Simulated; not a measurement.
Mo (P6/mmm, No. 191): the end point of a relaxation with DFT r2SCAN, scalar-relativistic, plane waves, PAW; the starting structure was generated, so it need not be a known form of this composition.

```cif
data_structure
_symmetry_space_group_name_H-M 'P6/mmm'
_symmetry_Int_Tables_number 191
_cell_length_a 4.6580
_cell_length_b 4.6580
_cell_length_c 2.5430
_cell_angle_alpha 90.000
_cell_angle_beta 90.000
_cell_angle_gamma 120.000
_cell_volume 47.78
loop_
_atom_site_label
_atom_site_type_symbol
_atom_site_symmetry_multiplicity
_atom_site_Wyckoff_symbol
_atom_site_fract_x
_atom_site_fract_y
_atom_site_fract_z
_atom_site_occupancy
Mo1 Mo 1 a 0.00000 0.00000 0.00000 1
Mo2 Mo 2 d 0.33333 0.66667 0.50000 1
```

### What will a projected-potential map along [102] show? Computed as the sum of neutral-atom potentials (tabulated electron scattering factors, B = 0.5 Å²) projected along the beam and smoothed by 0.25 Å; brighter is more positive. The display is stretched by a gamma of 0.7; percentages refer to the linear signal.

The columns repeat on a rectangular net of 1.72 × 4.03 Å (plane group p2mm). All columns are alike (Mo). The shortest distance between visible columns is 1.34 Å in projection. Along the beam the structure repeats every 6.90 Å (by the cell; the image doesn't show it).

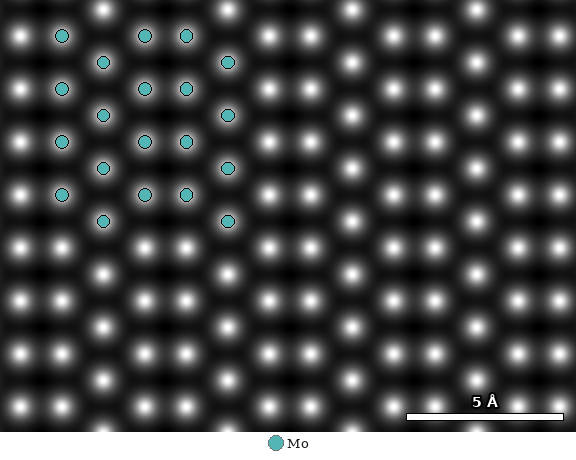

The simulated image, with the columns of the model marked in one corner.

### What mean inner potential do neutral atoms give for this crystal?

About 31 V (the sum of the forward scattering factors over the cell volume; bonding usually lowers the true value).

The r2SCAN cell relaxation behind this (3 atoms in its input) took 57 s of wall time on one thread (processor not recorded). The program was a development build.
